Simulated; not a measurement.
GaN

Input file:

```
crystal:
  lattice:
    - [5.9305357245, 0.0419614438, 0.0022271454]
    - [0.0229553193, 3.2997907854, 0.0205284887]
    - [0.0020099762, 0.0338661955, 5.3307810347]
  atoms:
    - { symbol: Ga, position: [0.8121073326, 0.2528627156, 0.096438867] }
    - { symbol: Ga, position: [0.1883090993, 0.7706295496, 0.8982819236] }
    - { symbol: Ga, position: [0.6599156902, 0.7608003504, 0.6041866931] }
    - { symbol: Ga, position: [0.3162315023, 0.2750528107, 0.4176120643] }
    - { symbol: "N", position: [0.6724378025, 0.2710839001, 0.3875212599] }
    - { symbol: "N", position: [0.335690456, 0.7319359311, 0.5800964482] }
    - { symbol: "N", position: [0.8282909545, 0.7373430393, -0.0750140466] }
    - { symbol: "N", position: [0.1736072699, 0.2094306408, 1.1091592758] }
kpoints:
  mp_grid: { grid: [4, 6, 4] }
hamiltonian:
  xc: pbesol
scf:
  occupations: { method: fermi_dirac, width: 0.05 }
relax:
  f_tol: 0.01
  cell: {}
  max_steps: 120
output:
  write_density: true
  write_potential: true
  elf: true
  volumetric_format: npy
```

Launched as:

```sh
dft run input.yaml --threads 4 --pin off --max-ram 4608MiB --backend cpu --events-out ev --progress --plain --runs-dir out
```

Below, planes, directions and counts refer to the conventional cell (a = 5.96 Å, b = 3.26 Å, c = 5.38 Å, α = 89.98°, β = 90.00°, γ = 89.97°).

The fields are those of the run's last geometry, not of the input's.

Space group Pnma (the run itself found P1); a cell that goes back to a database of computed crystals (as listed there, or changed since), not necessarily the ambient phase; started from the GeS-62 prototype, which need not be the ambient phase; changed on purpose from its base cell (shaken).

These are results of DFT, PBEsol, plane waves, PAW, not measurements.

The density is the valence pseudo-density of a PAW calculation; it isn't the true density close to the nuclei.

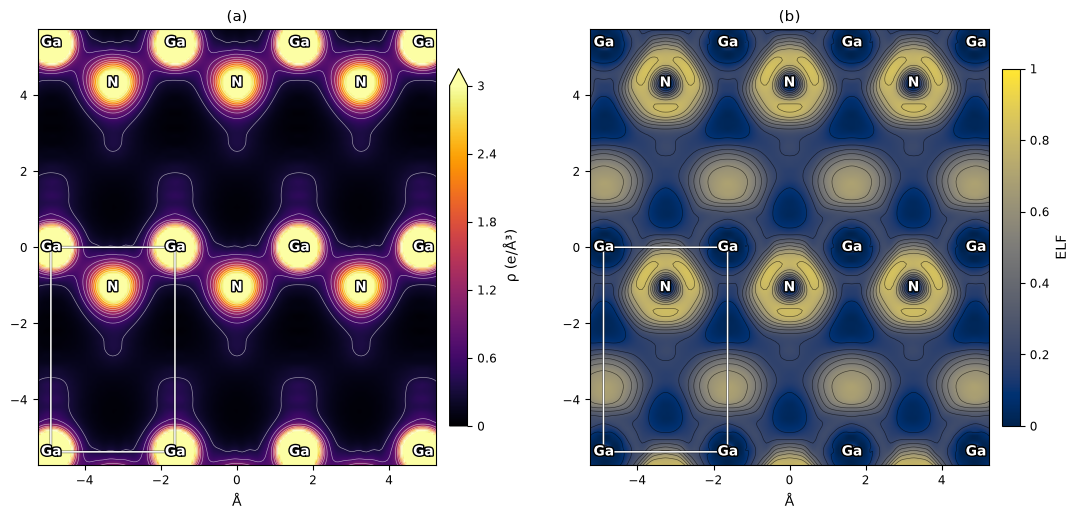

Figure 1. (a) valence pseudo-density; (b) electron localisation function on the (100) plane of the conventional cell.

Describe what can be read from this map.

Answer.
- The plane passes through Ga and N nuclei.
- Atoms just off the plane (N, 0.9 Å away) can leave unmarked features too.
- Ga–N (1.94 Å): ρ is about 0.75 e/Å³ halfway; the ELF peaks at about 0.85 in the valence shell of N, 0.7 Å from its nucleus, and is about 0.45 at the midpoint.
- Between the atoms the lowest density in this plane is 0.03 e/Å³.

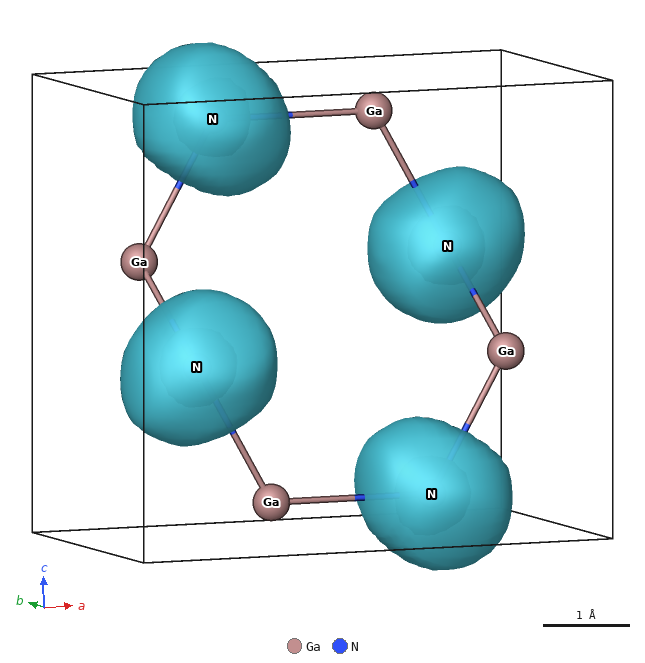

Figure 2. Isosurface of the electron localisation function at 0.7 (cyan), seen slightly off an axis. Core shells and regions of very low density are left out. Sticks mark near contacts.

What do the ELF domains correspond to?

Answer. The ELF exceeds this value in four regions wrapped around N (the valence shell of each), counted in one cell of 8 atoms. Any copies at cell faces, edges or corners count once. Along the contacts the grid gives the following. Ga–N (1.88 Å): the ELF peaks at about 0.85 in the valence shell of N, 0.6 Å from its nucleus, and is about 0.50 at the midpoint.

Metal or insulator at this level of theory?

Answer. It is gapped, with a Kohn–Sham gap of 1.7 eV at the computed k-points (the band edges may lie off the mesh, which would make the gap smaller).

Time and hardware: the PBEsol relaxation behind this (8 atoms in its input) needed 55 s (wall time) on 4 threads of Arm Neoverse V1, with a peak memory of 0.52 GiB. The host was shared, so the time is rough. The program was a development build.
